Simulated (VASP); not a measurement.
# KCaI3: what the fields show

```
K Ca I
1.0
     6.14102    0.00000    0.00000
     0.00000    6.14102    0.00000
     0.00000    0.00000    6.14102
K Ca I
1 1 3
Direct
  0.00000 0.00000 0.00000
  0.50000 0.50000 0.50000
  0.50000 0.50000 0.00000
  0.50000 0.00000 0.50000
  0.00000 0.50000 0.50000
```

Space group Pm-3m; started from the cubic perovskite prototype, which need not be the ambient phase.

Theory: DFT, PBE, plane waves, PAW in VASP.

In a PAW calculation such maps are meaningful between the atoms, not at the nuclei.

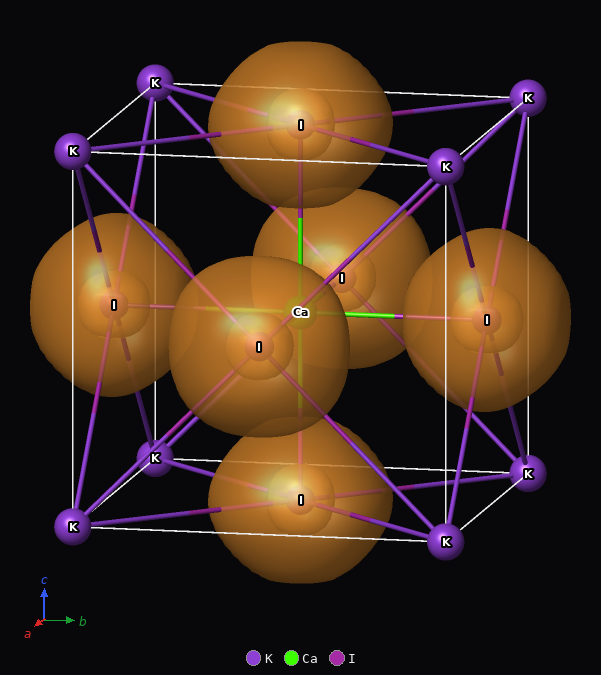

Figure 1. Isosurface of the ELF at 0.8 (orange), seen slightly off an axis. Core shells and regions of very low density are left out. Sticks mark near contacts.

Describe the localisation domains.

The ELF exceeds this value in three regions wrapped around I (the valence shell of each), counted in one cell of 5 atoms. Regions shared between cells count once. Along the contacts the grid gives the following. Ca–I (3.07 Å): the ELF is about 0.50 at the midpoint: a closed-shell, largely ionic contact. K–I (4.34 Å): the ELF is about 0.15 at the midpoint and 0 at its lowest between the atoms: an ionic contact with no shared pair.

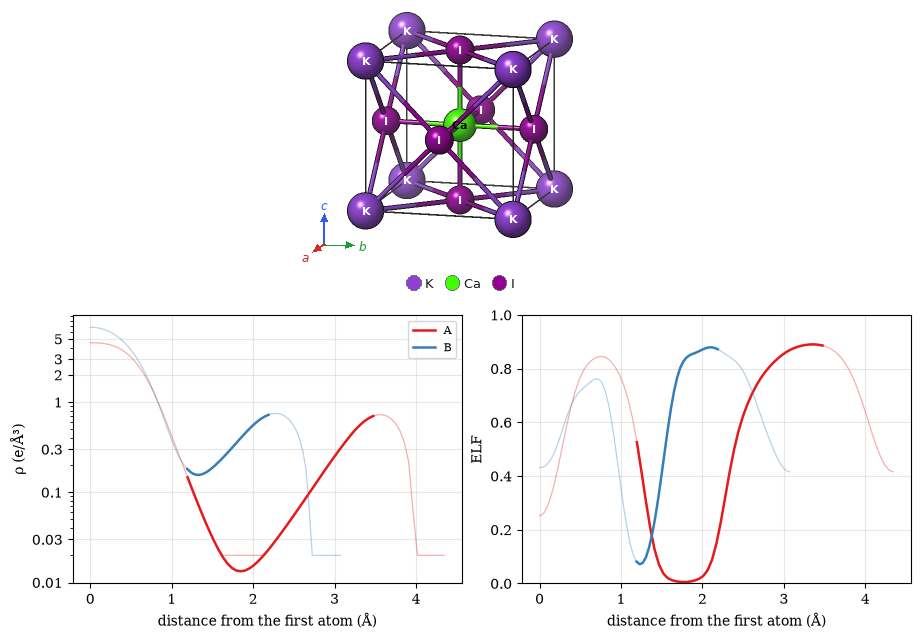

Figure 2. Valence charge density (pseudo) and ELF along straight lines between neighbouring atoms. Thin, pale parts lie inside the atomic spheres. The structure is drawn too.

Which curve belongs to which contact (Ca–I and K–I)? The first atom named is at distance zero.

Curve A: K–I (4.34 Å): ρ is about 0.02 e/Å³ halfway, with its minimum of 0.01 e/Å³ about 1.8 Å from K; the ELF is about 0.15 at the midpoint and 0 at its lowest between the atoms (a largely ionic contact). Curve B: Ca–I (3.07 Å): ρ is about 0.2 e/Å³ halfway, with its minimum of 0.16 e/Å³ about 1.3 Å from Ca; the ELF is about 0.50 at the midpoint; an ionic contact with no shared pair.

Metal or insulator at this level of theory?

It is gapped, with a Kohn–Sham gap of 3.3 eV at the computed k-points, an upper bound to the gap of this method.

Cost: the PBE single point behind this (5 atoms in its input) took 1.8 min of wall time on one MPI rank of Intel Xeon Platinum 8488C. Launch command: `mpirun -np 1 vasp_std`. The host was shared with other jobs.
